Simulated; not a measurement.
This input was run:

```
crystal:
  lattice:
    - [4.7035749781, 0.0, 0.0]
    - [-2.351787489, 4.0734154196, 0.0]
    - [0.0, 0.0, 4.6320908911]
  atoms:
    - { symbol: Ti, position: [0.0, 0.0, 0.0] }
    - { symbol: Ti, position: [0.0, 0.0, 0.5] }
    - { symbol: Ta, position: [0.3333333333, 0.6666666667, 0.0] }
    - { symbol: Ta, position: [0.6666666667, 0.3333333333, 0.0] }
basis:
  ecutwfc: 420
kpoints:
  mp_grid: { grid: [12, 12, 10] }
  band_path:
    path:
      - [[0.0, 0.0, 0.0], [0.5, 0.0, 0.0], [0.33333333, 0.33333333, 0.0], [0.0, 0.0, 0.0], [0.0, 0.0, 0.5], [0.5, 0.0, 0.5], [0.33333333, 0.33333333, 0.5], [0.0, 0.0, 0.5]]
      - [[0.5, 0.0, 0.5], [0.5, 0.0, 0.0]]
      - [[0.33333333, 0.33333333, 0.5], [0.33333333, 0.33333333, 0.0]]
    npoints: 14
hamiltonian:
  xc: pbe
scf:
  occupations: { method: gaussian, width: 0.1 }
  n_extra_bands: 10
output:
  forces: true
  stress: true
  eigenvalues: true
  populations: true
  dos: { projected: true, de: 0.02, nscf_kmesh: { grid: [15, 15, 12] } }
  bader: true
  write_density: true
  write_potential: true
  elf: true
  volumetric_format: npy
```

Run as:
```bash
dft run input.yaml --threads 1 --pin off --max-ram 2560MiB --backend cpu --events-out ev --progress --plain --runs-dir out
```

What will the band structure look like? The path is Γ–M–K–Γ–A–L–H–A|L–M|H–K.

A metal: 4 bands cross the Fermi level along this path. Bands cross the Fermi level on Γ–M, M–K, K–Γ, Γ–A, A–L, H–A, L–M and H–K, and not on L–H. At Γ the nearest levels lie 0.45 eV below and 0.81 eV above the Fermi level.

The structure is an invented one, so it need not be a known or stable phase. Spin-orbit coupling is left out, which matters for Ta.

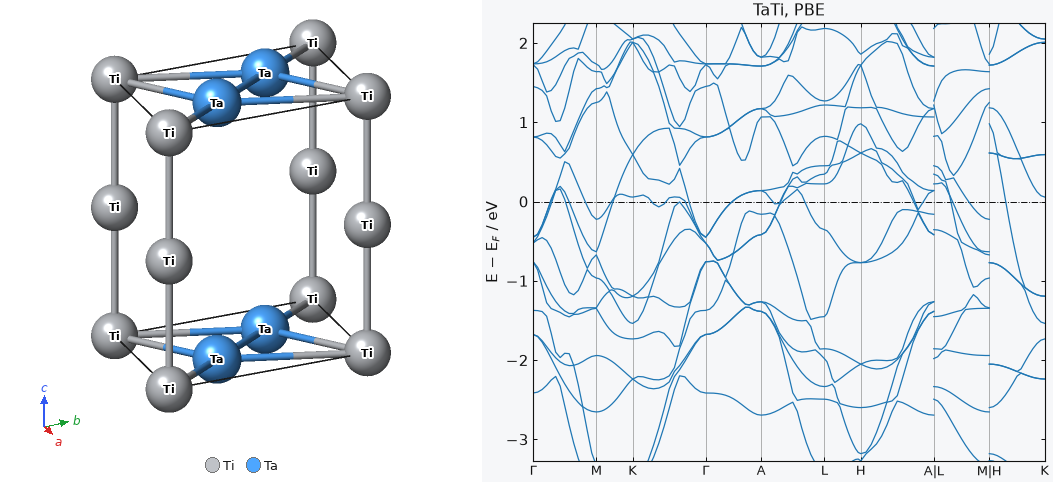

Band structure, beside the structure. Energies are counted from the Fermi level.

Timing: the PBE single point behind this (4 atoms in its input) needed 1.8 min (wall time) on one thread of Arm Neoverse V1, with a peak memory of 0.62 GiB. The host was shared, so the time is rough. The program was a development build.
